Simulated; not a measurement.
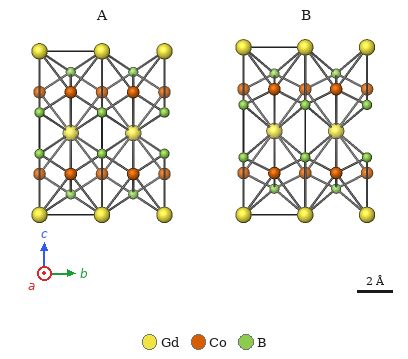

Two geometries of solid GdCo$_{2}$B$_{2}$ (built on the ThCr2Si2 type) (coarse preliminary run), drawn at one scale. One is the start of a relaxation, the other its converged end. A ball-and-stick model of the conventional cell (2 times the calculation's cell), repeated 1 × 2 × 1 with one cell outlined, seen along the a axis. Lengths and directions refer to the drawn axes.

All numbers below come from DFT PBE+U, scalar-relativistic, plane waves, PAW. (plane-wave cutoff 420 eV; k-point mesh 8 × 8 × 8; occupations gaussian; smearing width 0.05 eV; U Gd 6.0 eV; collinear spin; cell relaxed at fixed volume; force threshold 0.04 eV/Å; at most 40 steps)

> Which one is relaxed?

Structure B is the relaxed one. The largest moves relative to the cell, 0.29 Å, are those of B atoms. Co and Gd stay in place. The drawn cell changes at constant volume: a = b 3.608 → 3.566 Å (−1.2 %), c 9.449 → 9.676 Å (+2.4 %). Some distances before and after: B–Gd 3.534 → 3.324 Å, B–Co 2.151 → 1.999 Å, B–Gd 2.815 → 2.941 Å, Gd–Gd 3.608 → 3.566 Å. The space group stays I4/mmm (No. 139). The energy falls by 116 meV per atom in 4 accepted moves (5 points after the start). The largest force component goes from 1.6 to 0.029 eV/Å. The pressure goes from −10.79 to −1.51 GPa. The SCF was repeated once at an unchanged geometry on a basis and grid sized afresh for the cell, which shifted the energy by 0.1 meV per atom at most.

Timing: the PBE+U fixed-volume relaxation behind this (5 atoms in its input) took 37 s of wall time on 4 threads of Arm Neoverse V1, with a peak memory of 0.69 GiB. The command was `dft run input.yaml --threads 4 --pin off --max-ram 8192MiB --backend cpu --events-out ev --progress --plain --runs-dir out`. The host was shared, and the program was a development build.
